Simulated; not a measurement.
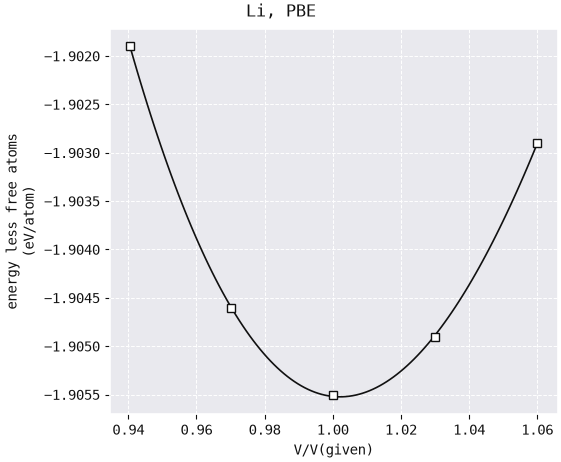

The figure shows the energy less free atoms against V/V(given) for Li, space group P6_3/mmc (No. 194).

Starting cell:
```
CELL_PARAMETERS angstrom
3.05372 0.00000 0.00000
-1.52686 2.64460 0.00000
0.00000 0.00000 4.99397
ATOMIC_POSITIONS crystal
Li 0.33333 0.66667 0.25000
Li 0.66667 0.33333 0.75000
```

Computed with an electronic-structure code: periodic Kohn-Sham DFT of a crystal at fixed atoms, scaled to the stated factor times the given cell; pressure positive in compression, energy less spherical unpolarised free atoms. Level: PBE.

method all-electron LAPW; relativity scalar; k mesh 16×16×9; occupations Fermi–Dirac; smearing width 0.05 eV; basis error target 0.25 (meV/atom); nucleus Gaussian.

V(given) is 20.17 Å³/atom.

From this curve and the settings, what does the calculation give for the pressure at the same points?

The pressure falls from 0.986 GPa at V/V(given) 0.941 to −0.702 GPa at 1.060, and changes sign near 1.003.

```
V/V(given)  pressure (GPa)
     0.941           0.986
     0.970           0.484
     1.000           0.037
     1.030          -0.356
     1.060          -0.702
```

Caveats: the atomic fractions, and in a volume scan the shape, are frozen while scaling, which makes layered, chain and framework solids too stiff.

Time and hardware: 5 timed runs behind this (inputs of 2 atoms) needed 3.1 to 5.3 s of wall time each (median 3.4 s), on one thread of Arm Neoverse V2. Launch command: `dft run input.yaml --threads 1 --pin off --max-ram 2048MiB --backend cpu --events-out ev --progress --plain --runs-dir out`. The hosts were shared with other jobs. The program was a development build.
